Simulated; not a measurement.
Be$_{2}$Ag

```yaml
crystal:
  lattice:
    - [-0.02186, 3.11978, 3.15545]
    - [3.12544, -0.03765, 3.17124]
    - [3.19037, 3.20051, -0.10258]
  atoms:
    - { symbol: Ag, position: [0.01282, 0.99860, 0.99752] }
    - { symbol: Ag, position: [0.25697, 0.23857, 0.24636] }
    - { symbol: Be, position: [0.62177, 0.63344, 0.61870] }
    - { symbol: Be, position: [0.13389, 0.62181, 0.61470] }
    - { symbol: Be, position: [0.62647, 0.62231, 0.12582] }
    - { symbol: Be, position: [0.63155, 0.12228, 0.61530] }
```

Space group P1; built by placing these elements on a known structure type; not relaxed (largest force 0.6 eV/Å); computed pressure about −6 GPa in this cell.

Theory: DFT, PAW plane waves, LDA.

Core electrons are frozen (PAW), and the valence fields are smoothed inside the atomic spheres.

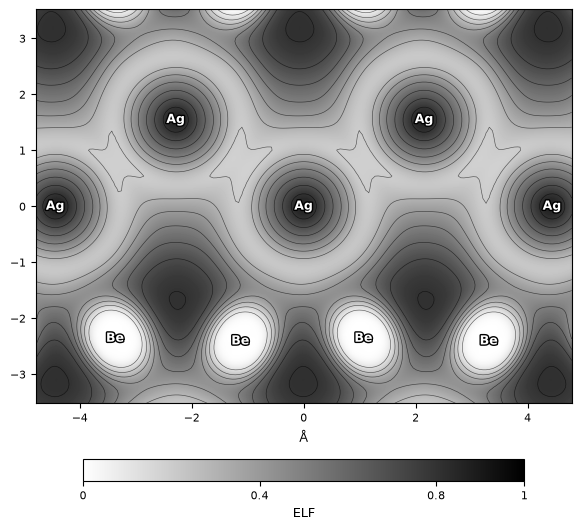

Figure 1. ELF on the (011̄) plane of the conventional cell.

Question: Describe what can be read from this map.

Answer: Atoms in the plane: Ag and Be. Be–Be (2.20 Å): the ELF peaks at about 0.70 between the atoms. Be–Ag (2.59 Å): the ELF is about 0.25 at the midpoint: no shared electron pair shows on this line. Ag–Ag (2.65 Å): the ELF is about 0.20 at the midpoint (no shared electron pair shows on this line). Be–Be (2.24 Å): the ELF peaks at about 0.70 between the atoms. The ELF has a maximum of about 0.80 in the space between the atoms, 1.3 Å from four Be atoms, on no atom or two-centre bond. The features right at Ag lie inside the PAW spheres, where the map follows smoothed inner orbitals and isn't to be read closely.

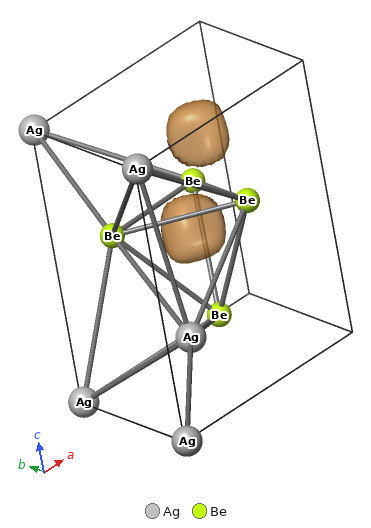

Figure 2. Isosurface of the ELF at 0.75 (orange), seen slightly off an axis. Core shells are left out. Sticks mark near contacts.

Question: Where are the electrons localised?

Answer: At this value the surface marks out two pockets between the atoms, centred on no nucleus (multi-centre or interstitial), counted in one cell of 6 atoms. Regions shared between cells count once.


Be–Be (2.19 Å): the ELF peaks at about 0.70 between the atoms. Be–Ag (2.57 Å): the ELF is about 0.30 at the midpoint (no localised pair shows between them).

Question: Metal or insulator at this level of theory?

Answer: It has no gap at the Fermi level at this level of theory.

The run behind this (6 atoms in its input) took 15 s of wall time on one thread (processor not recorded). The program was a development build.
